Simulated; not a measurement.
The input:

```
crystal:
  lattice:
    - [3.95650751, 0.0, 0.0]
    - [0.0, 3.95650751, 0.0]
    - [0.0, 0.0, 3.95650751]
  atoms:
    - { symbol: Mn, position: [0.0, 0.0, 0.0], spin: 4.0 }
    - { symbol: O, position: [0.5, 0.0, 0.0] }
    - { symbol: O, position: [0.0, 0.5, 0.0] }
    - { symbol: O, position: [0.0, 0.0, 0.5] }
    - { symbol: La, position: [0.5, 0.5, 0.5] }
kpoints:
  mp_grid: { grid: [6, 6, 6], shift: [0, 0, 0] }
  band_path:
    path:
      - [0.0, 0.0, 0.0]
      - [0.0, 0.5, 0.0]
      - [0.5, 0.5, 0.0]
      - [0.0, 0.0, 0.0]
      - [0.5, 0.5, 0.5]
      - [0.0, 0.5, 0.0]
      - [0.5, 0.5, 0.5]
      - [0.5, 0.5, 0.0]
    npoints: 8
magnetization:
  spin_polarized: true
scf:
  occupations: { method: gaussian, width: 0.0388 }
  lower_state_search: "off"
  max_iter: 200
hamiltonian:
  pseudopotentials: { kind: paw }
  xc: r2scan
  hubbard:
    projectors: all-electron-ortho-atomic
    sites: [{ species: Mn, l: d, u_eff: 5.49 }]
basis:
  ecutwfc: 500
  fft_grid_basis: typed
output:
  forces: true
  stress: true
  eigenvalues: true
  bader: true
  populations: true
  elf: true
  write_potential: true
  volumetric_format: npy
  dos:
    e_range: [-12, 8]
    de: 0.05
    projected: { site_lists: { La: [La], Mn: [Mn], O: [O] } }
checkpoint:
  read: saved_state
```

What Bader charges does it give?

The Bader charges are La +2.18 e, Mn +1.81 e and O −1.33 e. Summed over the cell, La gives up most (2.2 e) and O takes most (4.0 e). La has the largest basins, 18.4 Å³ on average, and Mn the smallest, 7.2 Å³.

The structure was built from a prototype or by substitution, so it need not be a known phase.

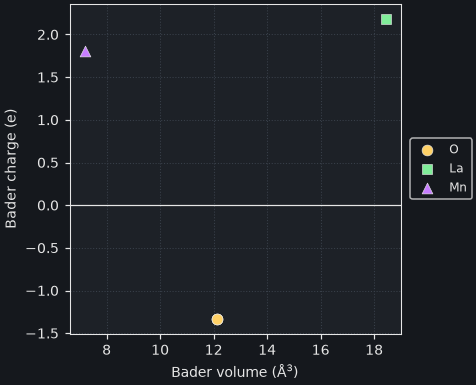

Bader charges of the atoms (positive: electrons lost), against the volumes of their basins.

The run behind this (5 atoms in its input) took 51 s of wall time on one thread (processor not recorded). The program was a development build.
